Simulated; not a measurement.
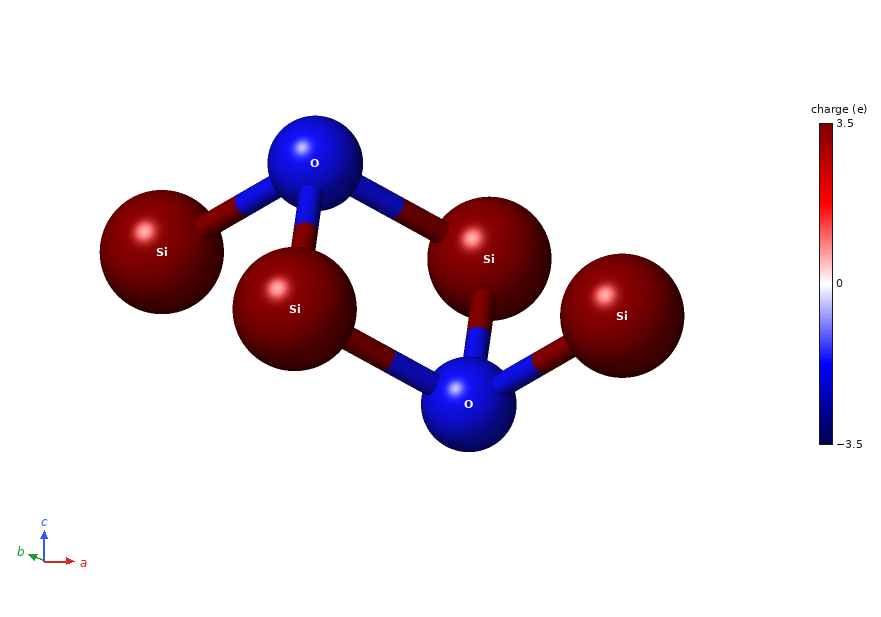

View from the side at a slight tilt, drawn as a ball-and-stick model. The cell isn't outlined and the vacuum is left out. The atoms of this SiO2 cell are coloured by their Bader charge.

The calculation used DFT PBE, scalar-relativistic, plane waves, PAW, with plane-wave cutoff 420 eV, a 12×12×1 k-point grid, Gaussian smearing of 0.02 eV, no spin polarisation.

> What do the colours say about charge transfer?

Most positive: Si; most negative: O. Charges: about Si +3.2 e; O -1.6 e.

Provenance: a structure type filled with these elements by a generator (whether the compound takes this form wasn't checked). Earlier steps of the study may have refined or changed the cell and positions. A calculation with the program used it as input.

The PBE single point behind this (3 atoms in its input) took 40 s of wall time on one thread of AMD EPYC 9R45 (Zen 5), with a peak memory of 0.62 GiB. The host was shared, and the program was a development build.
